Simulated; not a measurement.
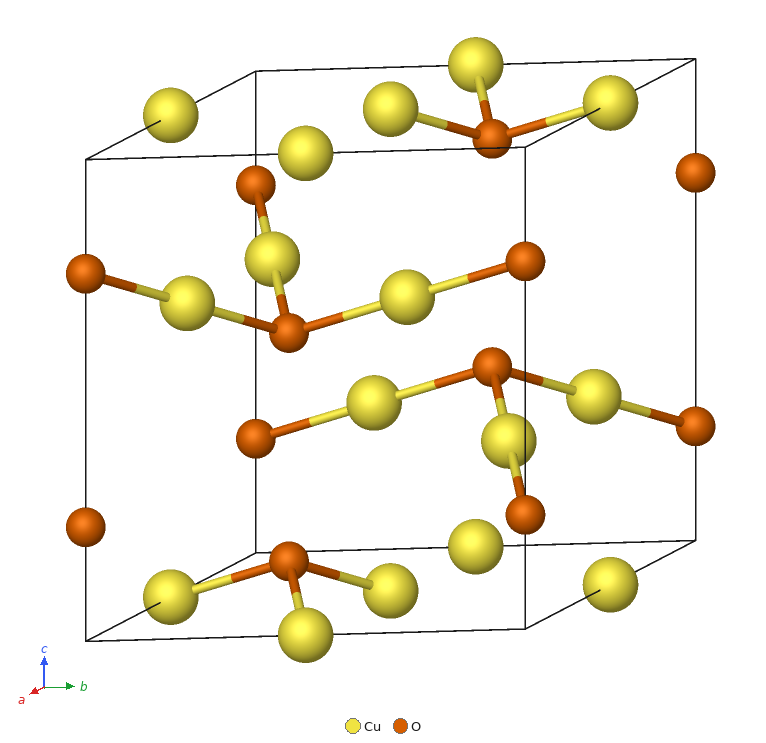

Crystal structure, ball-and-stick style, seen slightly off an axis. The conventional unit cell is outlined; an atom on or near a face, edge or corner is repeated at each equivalent position. Cell: a = 5.93 Å, b = 5.93 Å, c = 6.59 Å, α = 90.00°, β = 90.00°, γ = 120.00°.

Starting structure: a structure type filled with these elements by a generator (whether the compound takes this form wasn't checked). Earlier steps of the study may have refined or changed the cell and positions. It was run through an electronic-structure code as a DFT input.

### Describe the crystal.

Its composition is Cu3O2. The atoms follow space group R-3m (No. 166); the Bravais lattice is rhombohedral (trigonal R). The cell holds 15 atoms (9 Cu, 6 O), Z = 3. Cu is coordinated by two O in a linear arrangement at about 1.8 Å. O is linked to three Cu in a trigonal pyramidal arrangement at about 1.8 Å. Some metal-metal contacts may not be counted. The contacts within bonding distance build Cu3O2 layers parallel to (001).

Computational set-up: DFT PBE, scalar-relativistic, plane waves, PAW, plane waves up to 420 eV, k-points about 0.13 Å⁻¹ apart, Gaussian smearing of 0.1 eV, no spin polarisation.

### Does it come out as a metal, or with a gap?

No gap: in this calculation bands cross the Fermi level.

### List the Bader charges.

Cu +0.67 e; O -1.00 e.

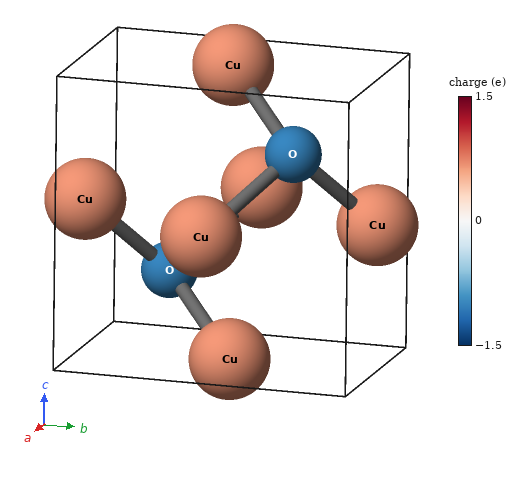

The atoms coloured by those charges. The run's cell of 5 atoms is drawn, so axes and origin can differ from the first picture.

### Can this geometry be taken as optimised?

Yes. All forces vanish to within 0.01 eV/Å. The pressure is 0.0 GPa, close to zero.

The PBE single point behind this (5 atoms in its input) took 2.1 min of wall time on one thread of Arm Neoverse V2, with a peak memory of 0.85 GiB. Command: `dft run input.yaml --threads 1 --pin off --max-ram 2560MiB --backend cpu --events-out ev --progress --plain --runs-dir out`. The host was shared, and the program was a development build.
